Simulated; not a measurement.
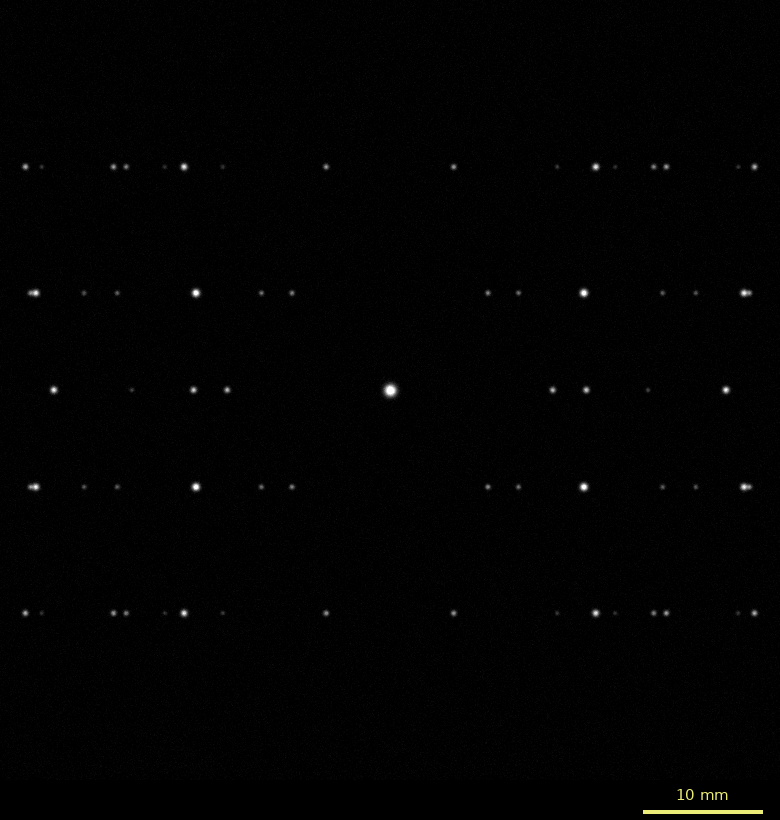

Simulated X-ray rotation photograph: Co Kα radiation (λ = 1.7902 Å), cylindrical film of radius 28.65 mm unrolled, rotation axis vertical and normal to the beam, kinematic intensities without Lorentz or polarisation factors, the film spanning ±63° about the beam; spots down to d = 1.63 Å.

What lattice repeat along the rotation axis do the layer lines give?

Answer. The first layer line lies 8.2 mm from the equator, so tan ν = 0.286, sin ν = 0.275 and the period is λ/sin ν = 6.52 Å. Further lines follow at 18.8 mm.

The crystal is KBrO₂, space group Cmcm (No. 63), a = 6.276 Å, b = 6.516 Å, c = 7.533 Å. Structure: a model structure set up as the input of an electronic-structure calculation (not necessarily at equilibrium).

About which axis was it rotated?

Answer. About [010], whose length in the conventional cell is 6.516 Å. The period alone comes close to that of [100] as well.
